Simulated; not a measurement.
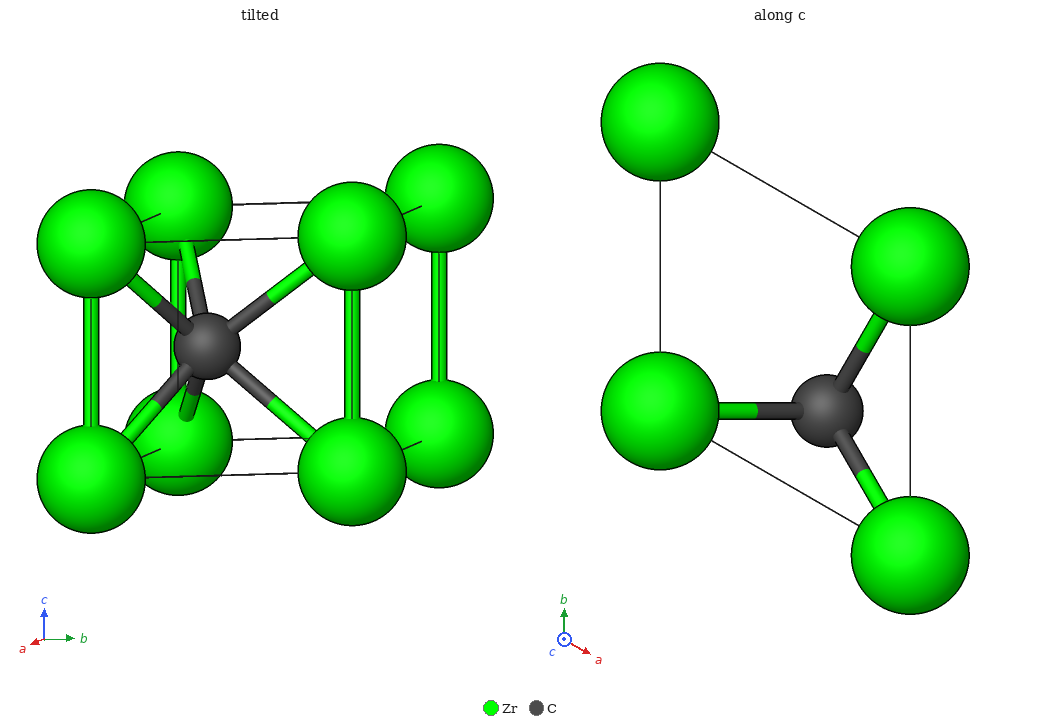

Crystal structure, ball-and-stick style, seen slightly off an axis and along the c axis. Lines trace the edges of the conventional unit cell. Cell: a = 3.27 Å, b = 3.27 Å, c = 2.93 Å, α = 90.00°, β = 90.00°, γ = 120.00°.

The model was built from a structure type filled with these elements by a generator (whether the compound takes this form wasn't checked). Earlier steps of the study, as a rule a relaxation of our own, may have changed the cell and positions, so they can lie some per cent off the listed ones. The program was used for an electronic-structure calculation on it.

What can be read from this drawing?

Answer. The structure is one of ZrC. Its lattice is primitive hexagonal, its space group P-6m2 (No. 187). It belongs to the family called tungsten carbide (WC) type. There are 2 atoms in the cell: 1 Zr, 1 C. Within bonding distance, the neighbour counts come to Zr 8 and C 6. Some metal-metal contacts may not be counted.

Results below were computed with DFT r2SCAN, scalar-relativistic, plane waves, PAW; the settings were 500 eV cutoff, a 12×12×12 sampling of the Brillouin zone, Gaussian smearing of 0.05 eV, no spin polarisation.

How large a gap does the method give, if there is one?

Answer. No gap: in this calculation bands cross the Fermi level.

State the Bader charges by element.

Answer. Zr +1.88 e; C -1.88 e.

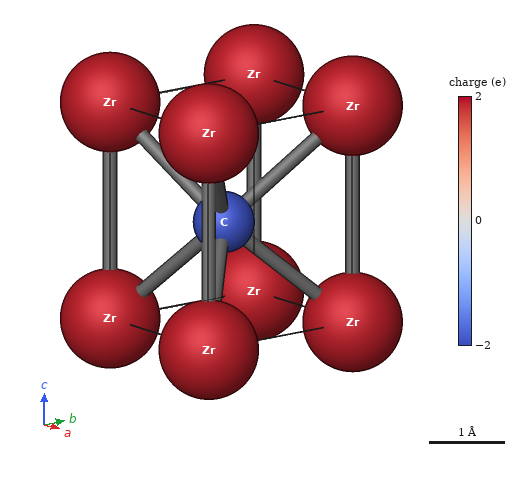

The atoms coloured by those charges. The run's cell of 2 atoms is drawn.

Has the structure come to rest?

Answer. Yes. All forces vanish to within 0.01 eV/Å. The pressure is 0.0 GPa, close to zero.

Cost: the r2SCAN single point behind this (2 atoms in its input) took 30 s (wall time) on 2 threads of Arm Neoverse V1, with a peak memory of 0.44 GiB. Command: `dft run input.yaml --threads 2 --pin off --max-ram 2662MiB --backend cpu --events-out ev --progress --plain --runs-dir out`. The host was shared, and the program was a development build.
